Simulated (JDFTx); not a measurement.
# AgAu (Fm-3m) in JDFTx: runs at scaled volumes

Single points of AgAu at other volumes, in PBE.

Program: JDFTx 1.7.0 (patched build). These are calculated values, not measurements. Logs are shortened: lines on timing, memory, paths and dates and some standing lists are left out, and cuts for length are marked. The log counts tension as positive stress, the text compression.

### Step 1. Starting point

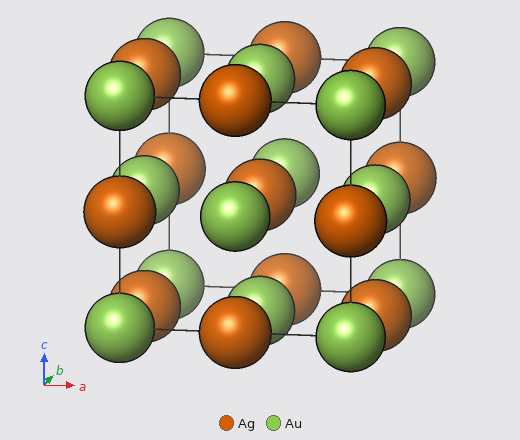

The structure, seen slightly off an axis (silver orange, gold green).

The cell was built by a generator and needn't be a form met in nature.

### Step 2. Equation of state, PBE, 16.21 Å³/atom (volume scaled by 0.94)

File AgAu.in:

```
lattice \
    0.0000000000     4.7829576415     4.7829576415 \
    4.7829576415     0.0000000000     4.7829576415 \
    4.7829576415     4.7829576415     0.0000000000
coords-type Lattice
ion Ag     0.5000000000     0.5000000000     0.5000000000 1
ion Au     0.0000000000     0.0000000000     0.0000000000 1

ion-species pseudo/Ag.upf
ion-species pseudo/Au.upf
elec-cutoff 41 328
elec-ex-corr gga-PBE
kpoint-folding 9 9 9
elec-smearing Fermi 0.0018374661
elec-n-bands 26
electronic-SCF nIterations 100 energyDiffThreshold 1e-09
electronic-minimize nIterations 30 energyDiffThreshold 1e-7
forces-output-coords Cartesian

dump-name run.$VAR
dump End Ecomponents EigStats BandEigs Kpoints Forces Stress
```

Potentials or basis: PseudoDojo-SR-PBE-0.5-standard with smoothed tails.

Launch:

```console
$ jdftx -c 1 -i AgAu.in -o AgAu.out
```

The program printed:

```text
*************** JDFTx 1.7.0 (patched build) ***************

Input parsed successfully to the following command list (including defaults):
[... the input with its defaults ...]

---------- Setting up symmetries ----------

Found 48 point-group symmetries of the bravais lattice
Found 48 space-group symmetries with basis
Applied RMS atom displacement 0 bohrs to make symmetries exact.

---------- Initializing the Grid ----------
R =
[            0      4.78296      4.78296  ]
[      4.78296            0      4.78296  ]
[      4.78296      4.78296            0  ]
unit cell volume = 218.836
G =
[  -0.656831   0.656831   0.656831  ]
[   0.656831  -0.656831   0.656831  ]
[   0.656831   0.656831  -0.656831  ]
Minimum fftbox size, Smin = [  56  56  56  ]
Chosen fftbox size, S = [  56  56  56  ]

---------- Initializing tighter grid for wavefunction operations ----------
R =
[            0      4.78296      4.78296  ]
[      4.78296            0      4.78296  ]
[      4.78296      4.78296            0  ]
unit cell volume = 218.836
G =
[  -0.656831   0.656831   0.656831  ]
[   0.656831  -0.656831   0.656831  ]
[   0.656831   0.656831  -0.656831  ]
Minimum fftbox size, Smin = [  40  40  40  ]
Chosen fftbox size, S = [  40  40  40  ]

---------- Exchange Correlation functional ----------
Initalized PBE GGA exchange.
Initalized PBE GGA correlation.

---------- Setting up pseudopotentials ----------
Width of ionic core gaussian charges (only for fluid interactions / plotting) set to 0

Reading pseudopotential file 'pseudo/Ag.upf':
  'Ag' pseudopotential, 'PBE' functional
  Generated using ONCVPSP code by D. R. Hamann
  19 valence electrons, 4 orbitals, 6 projectors, 1001 radial grid points, with lMax = 2
    4S    l: 0   occupation:  2.0   eigenvalue: -3.493089
    4P    l: 1   occupation:  6.0   eigenvalue: -2.152308
    4D    l: 2   occupation: 10.0   eigenvalue: -0.273545
    5S    l: 0   occupation:  1.0   eigenvalue: -0.161880
  Core radius for overlap checks: 1.53 bohrs.

Reading pseudopotential file 'pseudo/Au.upf':
  'Au' pseudopotential, 'PBE' functional
  Generated using ONCVPSP code by D. R. Hamann
  19 valence electrons, 4 orbitals, 7 projectors, 1001 radial grid points, with lMax = 3
    5S    l: 0   occupation:  2.0   eigenvalue: -3.982491
    5P    l: 1   occupation:  6.0   eigenvalue: -2.196962
    5D    l: 2   occupation: 10.0   eigenvalue: -0.252734
    6S    l: 0   occupation:  1.0   eigenvalue: -0.211760
  Core radius for overlap checks: 1.57 bohrs.

Initialized 2 species with 2 total atoms.

Folded 1 k-points by 9x9x9 to 729 k-points.

---------- Setting up k-points, bands, fillings ----------
Reduced to 35 k-points under symmetry.
Computing the number of bands and number of electrons
Calculating initial fillings.
nElectrons:  38.000000   nBands: 26   nStates: 35

----- Setting up reduced wavefunction bases (one per k-point) -----
average nbasis = 2743.859 , ideal nbasis = 2744.033

---------- Setting up ewald sum ----------
Optimum gaussian width for ewald sums = 2.172337 bohr.
Real space sum over 1331 unit cells with max indices [  5  5  5  ]
Reciprocal space sum over 2197 terms with max indices [  6  6  6  ]

---------- Allocating electronic variables ----------
Initializing wave functions:  linear combination of atomic orbitals
Note: number of bands (26) exceeds available atomic orbitals (20)
Ag pseudo-atom occupations:   s ( 2 1 )  p ( 6 )  d ( 10 )
Au pseudo-atom occupations:   s ( 2 1 )  p ( 6 )  d ( 10 )
	FillingsUpdate:  mu: +0.755186803  nElectrons: 38.000000
LCAOMinimize: Iter:   0  F: -285.1999102111225852  |grad|_K:  1.049e-03  alpha:  1.000e+00
	FillingsUpdate:  mu: +0.764679569  nElectrons: 38.000000
LCAOMinimize: Iter:   1  F: -285.2068801471233428  |grad|_K:  1.262e-04  alpha:  5.686e-01  linmin:  4.463e-02  cgtest: -2.128e-01
	FillingsUpdate:  mu: +0.765035036  nElectrons: 38.000000
[... 5 lines of inner loops ...]
LCAOMinimize: Iter:   4  F: -285.2069541699417528  |grad|_K:  1.998e-06  alpha:  5.329e-01  linmin: -2.765e-05  cgtest:  3.265e-03
	FillingsUpdate:  mu: +0.764803585  nElectrons: 38.000000
LCAOMinimize: Iter:   5  F: -285.2069542034257097  |grad|_K:  1.418e-08  alpha:  7.090e-01  linmin: -5.108e-03  cgtest: -4.104e-02
LCAOMinimize: Converged (|Delta F|<1.000000e-06 for 2 iters).

-------- Electronic minimization -----------
Will mix electronic density at each iteration.
	FillingsUpdate:  mu: +0.764803585  nElectrons: 38.000000
	FillingsUpdate:  mu: +0.730912565  nElectrons: 38.000000
SCF: Cycle:  0   F: -285.253554887280984   dF: -4.660e-02   |Residual|: 3.198e-02   |deigs|: 9.510e-02
	FillingsUpdate:  mu: +0.729575865  nElectrons: 38.000000
SCF: Cycle:  1   F: -285.254171771878077   dF: -6.169e-04   |Residual|: 1.669e-02   |deigs|: 6.671e-03
	FillingsUpdate:  mu: +0.729280545  nElectrons: 38.000000
SCF: Cycle:  2   F: -285.254190652673401   dF: -1.888e-05   |Residual|: 4.270e-03   |deigs|: 1.648e-03
	FillingsUpdate:  mu: +0.729421827  nElectrons: 38.000000
SCF: Cycle:  3   F: -285.254194098187838   dF: -3.446e-06   |Residual|: 8.518e-04   |deigs|: 5.142e-04
	FillingsUpdate:  mu: +0.729425817  nElectrons: 38.000000
SCF: Cycle:  4   F: -285.254194444166046   dF: -3.460e-07   |Residual|: 4.243e-04   |deigs|: 2.150e-04
	FillingsUpdate:  mu: +0.729447425  nElectrons: 38.000000
SCF: Cycle:  5   F: -285.254194509226295   dF: -6.506e-08   |Residual|: 7.416e-05   |deigs|: 1.586e-04
	FillingsUpdate:  mu: +0.729448909  nElectrons: 38.000000
SCF: Cycle:  6   F: -285.254194519622388   dF: -1.040e-08   |Residual|: 3.855e-05   |deigs|: 1.426e-04
	FillingsUpdate:  mu: +0.729451027  nElectrons: 38.000000
SCF: Cycle:  7   F: -285.254194522178580   dF: -2.556e-09   |Residual|: 1.131e-05   |deigs|: 1.359e-04
	FillingsUpdate:  mu: +0.729450819  nElectrons: 38.000000
SCF: Cycle:  8   F: -285.254194522878436   dF: -6.999e-10   |Residual|: 4.766e-06   |deigs|: 1.635e-04
	FillingsUpdate:  mu: +0.729450336  nElectrons: 38.000000
SCF: Cycle:  9   F: -285.254194523054309   dF: -1.759e-10   |Residual|: 5.122e-06   |deigs|: 1.500e-04
SCF: Converged (|Delta E|<1.000000e-09 for 2 iters).

Setting wave functions to eigenvectors of Hamiltonian

# Stress tensor in Cartesian coordinates [Eh/a0^3]:
[   -0.0014473            0            0  ]
[            0   -0.0014473            0  ]
[            0            0   -0.0014473  ]

# Ionic positions in lattice coordinates:
ion Ag   0.500000000000000   0.500000000000000   0.500000000000000 1
ion Au   0.000000000000000   0.000000000000000   0.000000000000000 1

# Forces in Cartesian coordinates:
force Ag   0.000000000000000   0.000000000000000  -0.000000000000000 1
force Au  -0.000000000000000   0.000000000000000   0.000000000000000 1

# Energy components:
   Eewald =     -214.1487478804599505
       EH =       63.0871354961642510
     Eloc =     -199.2546264036418791
      Enl =        0.6971677445569890
      Exc =      -49.3456850943166074
 Exc_core =       17.9132278055520473
       KE =       95.7974473981016388
-------------------------------------
     Etot =     -285.2540809340434862
       TS =        0.0001135890108498
-------------------------------------
        F =     -285.2541945230543092

IonicMinimize: Iter:   0  F: -285.254194523054309  |grad|_K:        nan
IonicMinimize: None of the convergence criteria satisfied after 0 iterations.

#--- Lowdin population analysis ---
# oxidation-state Ag +0.225
# oxidation-state Au +0.049

Dumping 'run.eigStats' ...
	eMin: -3.137782 at state 0 ( [ +0.000000 +0.000000 +0.000000 ] spin 0 )
	HOMO: +0.727102 at state 16 ( [ +0.000000 +0.222222 -0.444444 ] spin 0 )
	mu  : +0.729450
	LUMO: +0.747085 at state 34 ( [ +0.222222 +0.444444 -0.333333 ] spin 0 )
	eMax: +1.496179 at state 23 ( [ +0.000000 +0.444444 +0.444444 ] spin 0 )
	HOMO-LUMO gap: +0.019983
	Optical gap  : +0.050754 at state 21 ( [ +0.000000 +0.333333 -0.444444 ] spin 0 )
Done!
[note: the HOMO, LUMO and gaps printed at the end count levels as full or empty at half filling, so they show a gap where a level is partly filled]
```

Wall time 93 s (1 thread of Arm Neoverse V1, shared host); peak memory 0.15 GiB.

What came out:

```
Free energy            : -7762.1621 eV
Pressure               : 42.6 GPa
Band gap on the k mesh : none (metal or under the smearing width)
```

### Step 3. Equation of state, PBE, 16.56 Å³/atom (volume scaled by 0.96)

AgAu.in, as its differences from that of step 2:

```diff
@@ -1,5 +1,5 @@
 lattice \
-    0.0000000000     4.7829576415     4.7829576415 \
-    4.7829576415     0.0000000000     4.7829576415 \
-    4.7829576415     4.7829576415     0.0000000000
+    0.0000000000     4.8166415516     4.8166415516 \
+    4.8166415516     0.0000000000     4.8166415516 \
+    4.8166415516     4.8166415516     0.0000000000
 coords-type Lattice
```

Potentials or basis: PseudoDojo-SR-PBE-0.5-standard with smoothed tails.

Launch:

```console
$ jdftx -c 1 -i AgAu.in -o AgAu.out
```

It took 93 s on 1 thread of Arm Neoverse V1, shared host; peak memory 0.15 GiB.

Results (log left out):

```
Free energy            : -7762.3330 eV
Pressure               : 36.7 GPa
Band gap on the k mesh : none (metal or under the smearing width)
```

### Step 4. Equation of state, PBE, 16.90 Å³/atom (volume scaled by 0.98)

AgAu.in, as its differences from that of step 3:

```diff
@@ -1,5 +1,5 @@
 lattice \
-    0.0000000000     4.8166415516     4.8166415516 \
-    4.8166415516     0.0000000000     4.8166415516 \
-    4.8166415516     4.8166415516     0.0000000000
+    0.0000000000     4.8498608189     4.8498608189 \
+    4.8498608189     0.0000000000     4.8498608189 \
+    4.8498608189     4.8498608189     0.0000000000
 coords-type Lattice
```

Launch:

```console
$ jdftx -c 1 -i AgAu.in -o AgAu.out
```

Run time: 93 s. Hardware: 1 thread of Arm Neoverse V1, shared host; peak memory 0.15 GiB.

It converged, with:

- Free energy: -7762.4800 eV
- Pressure: 31.5 GPa
- Band gap on the k mesh: none (metal or under the smearing width)

### Step 5. Equation of state, PBE, 17.25 Å³/atom

AgAu.in, as its differences from that of step 4:

```diff
@@ -1,5 +1,5 @@
 lattice \
-    0.0000000000     4.8498608189     4.8498608189 \
-    4.8498608189     0.0000000000     4.8498608189 \
-    4.8498608189     4.8498608189     0.0000000000
+    0.0000000000     4.8826311428     4.8826311428 \
+    4.8826311428     0.0000000000     4.8826311428 \
+    4.8826311428     4.8826311428     0.0000000000
 coords-type Lattice
```

Launch:

```console
$ jdftx -c 1 -i AgAu.in -o AgAu.out
```

It took 95 s on 1 thread of Arm Neoverse V1, shared host; peak memory 0.16 GiB.

The run converged. Its results:

- Free energy: -7762.6057 eV
- Pressure: 26.8 GPa
- Band gap on the k mesh: none (metal or under the smearing width)

### Step 6. Equation of state, PBE, 17.59 Å³/atom (volume scaled by 1.02)

AgAu.in, as its differences from that of step 5:

```diff
@@ -1,5 +1,5 @@
 lattice \
-    0.0000000000     4.8826311428     4.8826311428 \
-    4.8826311428     0.0000000000     4.8826311428 \
-    4.8826311428     4.8826311428     0.0000000000
+    0.0000000000     4.9149673907     4.9149673907 \
+    4.9149673907     0.0000000000     4.9149673907 \
+    4.9149673907     4.9149673907     0.0000000000
 coords-type Lattice
```

Potentials or basis: PseudoDojo-SR-PBE-0.5-standard with smoothed tails.

Launch:

```console
$ jdftx -c 1 -i AgAu.in -o AgAu.out
```

Run time: 2.9 min. Hardware: 1 thread of Arm Neoverse V1, shared host; peak memory 0.16 GiB.

Results (log left out):

| Item | Value |
| --- | --- |
| Free energy | -7762.7123 eV |
| Pressure | 22.6 GPa |
| Band gap on the k mesh | none (metal or under the smearing width) |

### Step 7. Equation of state, PBE, 17.94 Å³/atom (volume scaled by 1.04)

AgAu.in, as its differences from that of step 6:

```diff
@@ -1,5 +1,5 @@
 lattice \
-    0.0000000000     4.9149673907     4.9149673907 \
-    4.9149673907     0.0000000000     4.9149673907 \
-    4.9149673907     4.9149673907     0.0000000000
+    0.0000000000     4.9468836576     4.9468836576 \
+    4.9468836576     0.0000000000     4.9468836576 \
+    4.9468836576     4.9468836576     0.0000000000
 coords-type Lattice
```

Launch:

```console
$ jdftx -c 1 -i AgAu.in -o AgAu.out
```

Run time: 2.9 min. Hardware: 1 thread of Arm Neoverse V1, shared host; peak memory 0.17 GiB.

The run converged. Its results:

* Free energy: -7762.8018 eV
* Pressure: 18.9 GPa
* Band gap on the k mesh: none (metal or under the smearing width)

### Step 8. Equation of state, PBE, 18.28 Å³/atom (volume scaled by 1.06)

AgAu.in, as its differences from that of step 7:

```diff
@@ -1,5 +1,5 @@
 lattice \
-    0.0000000000     4.9468836576     4.9468836576 \
-    4.9468836576     0.0000000000     4.9468836576 \
-    4.9468836576     4.9468836576     0.0000000000
+    0.0000000000     4.9783933203     4.9783933203 \
+    4.9783933203     0.0000000000     4.9783933203 \
+    4.9783933203     4.9783933203     0.0000000000
 coords-type Lattice
```

Launch:

```console
$ jdftx -c 1 -i AgAu.in -o AgAu.out
```

Wall time 2.9 min (1 thread of Arm Neoverse V1, shared host); peak memory 0.17 GiB.

It converged, with:

* Free energy: -7762.8761 eV
* Pressure: 15.5 GPa
* Band gap on the k mesh: none (metal or under the smearing width)
